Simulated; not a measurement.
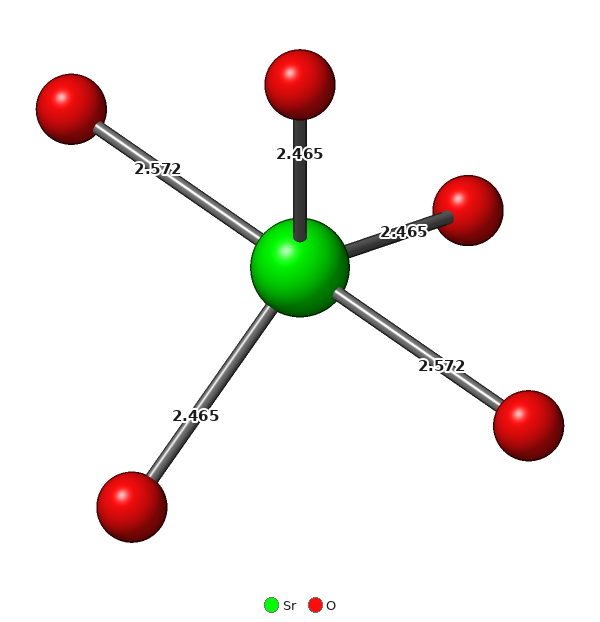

The surroundings of site Sr1 (at 0.333, 0.667, 0.750) in SrO (P6_3/mmc), with bond lengths in Å.

The cell is taken from the input geometry of an electronic-structure calculation (not necessarily at equilibrium); the starting structure was generated, so it need not be a known form of this composition.

```
CELL_PARAMETERS angstrom
4.27003 0.00000 0.00000
-2.13502 3.69796 0.00000
0.00000 0.00000 5.14445
ATOMIC_POSITIONS crystal
Sr 0.33333 0.66667 0.75000
Sr 0.66667 0.33333 0.25000
O 0.33333 0.66667 0.25000
O 0.66667 0.33333 0.75000
```

Bond valence s = exp((R0 − d)/b), R0 fitted to published crystal structures with b = 0.37 Å; R0 in Å: Sr2+–O 2.105.

Q: Calculate the bond-valence sum of Sr1 from the bonds drawn.

A: 3 × 0.378 + 2 × 0.283 = 1.70 v.u., against a formal valence of 2: underbonded (bonds long for this ion) by 0.30.

Q: And over the whole structure?

A:
```json
{"site": "Sr1", "x, y, z": "0.333, 0.667, 0.750", "formal valence": "+2", "bond-valence sum": "1.71", "difference": "-0.29"}
{"site": "O1", "x, y, z": "0.333, 0.667, 0.250", "formal valence": "−2", "bond-valence sum": "1.71", "difference": "-0.29"}
```

These sums include all anions within 5 Å. The global instability index (root mean square of the differences over all atoms) is 0.29 v.u.: above 0.2, which by the usual rule of thumb marks a strained structure, or a parameter that doesn't suit the bond. The cell was not relaxed for this table, and a volume that is off by a few per cent shifts all sums together.

Cost: the PBEsol single point behind this (4 atoms in its input) took 0.8 s of wall time on 4 threads of Arm Neoverse V1. Command: `dft run input.yaml --threads 4 --pin off --max-ram 3686MiB --backend cpu --events-out ev --progress --plain --runs-dir out`. The host was shared with other jobs. The program was a development build.
